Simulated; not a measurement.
# FeCo4: what the fields show

Input file:

```
crystal:
  lattice:
    - [-2.7938711598, 2.7938711598, 1.7762261326]
    - [2.7938711598, -2.7938711598, 1.7762261326]
    - [2.7938711598, 2.7938711598, -1.7762261326]
  atoms:
    - { symbol: Fe, position: [0.0, 0.0, 0.0], spin: 2.88 }
    - { symbol: Co, position: [0.197559076, 0.4033174176, 0.6008764936], spin: 1.89 }
    - { symbol: Co, position: [0.802440924, 0.5966825824, 0.3991235064], spin: 1.89 }
    - { symbol: Co, position: [0.4033174176, 0.802440924, 0.2057583415], spin: 1.89 }
    - { symbol: Co, position: [0.5966825824, 0.197559076, 0.7942416585], spin: 1.89 }
basis:
  ecutwfc: 420
kpoints:
  mp_grid: { grid: [12, 12, 12] }
hamiltonian:
  xc: pbe
scf:
  occupations: { method: gaussian, width: 0.1 }
output:
  forces: true
  stress: true
  eigenvalues: true
  populations: true
  write_density: true
  write_potential: true
  elf: true
  volumetric_format: npy
magnetization:
  spin_polarized: true
relax:
  adjacent_minimum: "off"
  f_tol: 0.01
  max_steps: 80
  cell: { stress_tol: 0.05 }
```

Run with:

```sh
dft run input.yaml --threads 4 --pin off --max-ram 8192MiB --backend cpu --events-out ev --progress --plain --runs-dir out
```

Below, planes, directions and counts refer to the conventional cell (a = 5.60 Å, b = 5.60 Å, c = 3.55 Å, α = 90.00°, β = 90.00°, γ = 90.00°).

The fields are those of the run's last geometry, not of the input's.

Space group I4/m; a structure generated by program, which may or may not match a known phase; spin-polarised.

Method: DFT PBE, scalar-relativistic, plane waves, PAW.

Core electrons are frozen (PAW), and the valence fields are smoothed inside the atomic spheres.

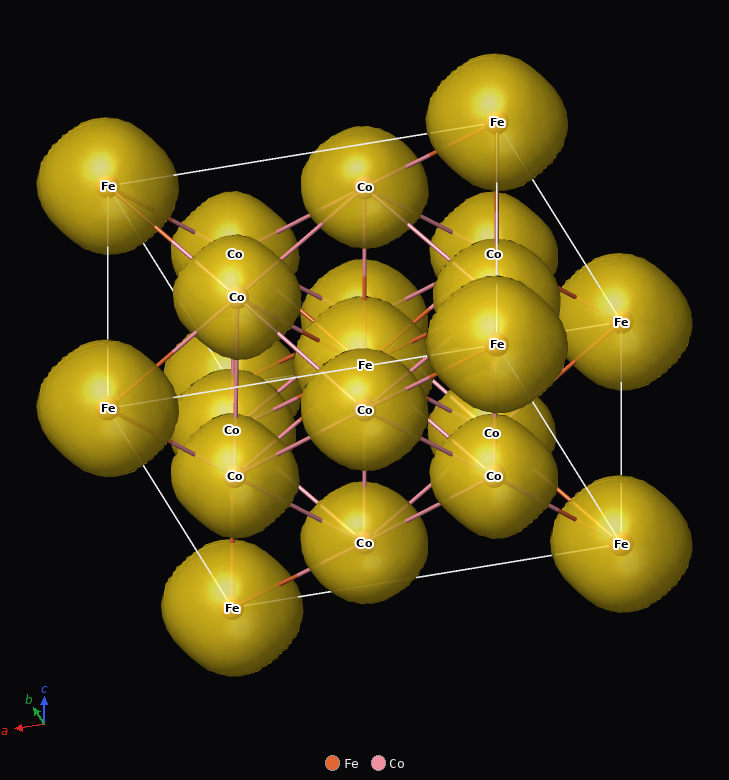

Figure 1. Isosurface of the spin density (up minus down) at +0.1 e/Å³ (yellow), seen at an oblique angle. Sticks mark near contacts.

Where is the spin, and how is it ordered?

Answer. The largest spin moments sit on Fe: +2.6 μB (×2); Co: +1.7 μB (×8) in one cell of 10 atoms: parallel main moments (a ferromagnetic arrangement) in this solution. The cell of the calculation (5 atoms) carries 9.2 μB of net spin moment.

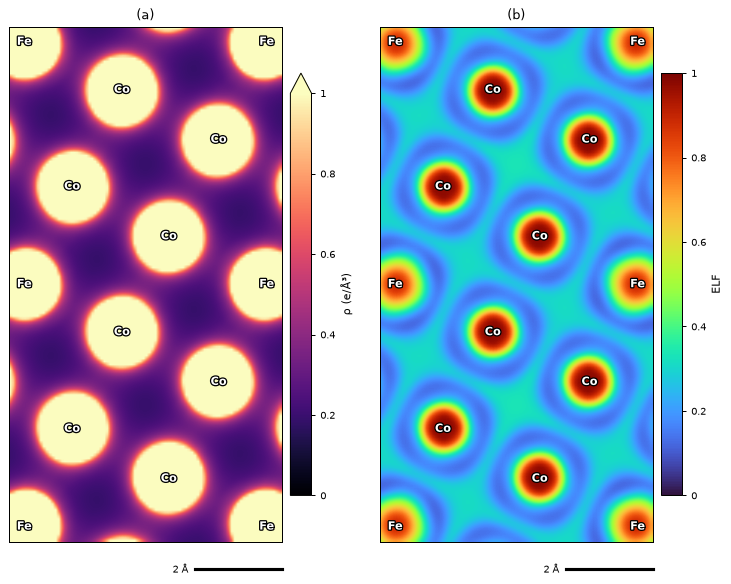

Figure 2. (a) valence electron density; (b) electron localisation function on the (001) plane of the conventional cell.

Interpret the plot.

Answer. The section cuts through Fe and Co sites.
Co–Co (2.46 Å): the density is about 0.35 e/Å³ at the midpoint; the ELF is about 0.25 at the midpoint (no localised pair shows between them).
Fe–Co (2.51 Å): ρ is about 0.33 e/Å³ halfway; the ELF is about 0.25 at the midpoint: no localised pair shows between them.
Co–Co (2.51 Å): ρ is about 0.33 e/Å³ halfway; the ELF is about 0.25 at the midpoint; no shared electron pair shows on this line.
Between the atoms the lowest density in this plane is 0.19 e/Å³.
The features right at Fe and Co lie inside the PAW spheres, where the map follows smoothed inner orbitals and isn't to be read closely.

Metal or insulator at this level of theory?

Answer. It is metallic or semimetallic at this level of theory: no gap opens.

Time and hardware: the PBE cell relaxation behind this (5 atoms in its input) took 15 min of wall time on 4 threads of Intel Xeon at 2.5 GHz (Skylake/Cascade Lake), with a peak memory of 1.8 GiB. The host was shared, so the time is rough. The program was a development build.
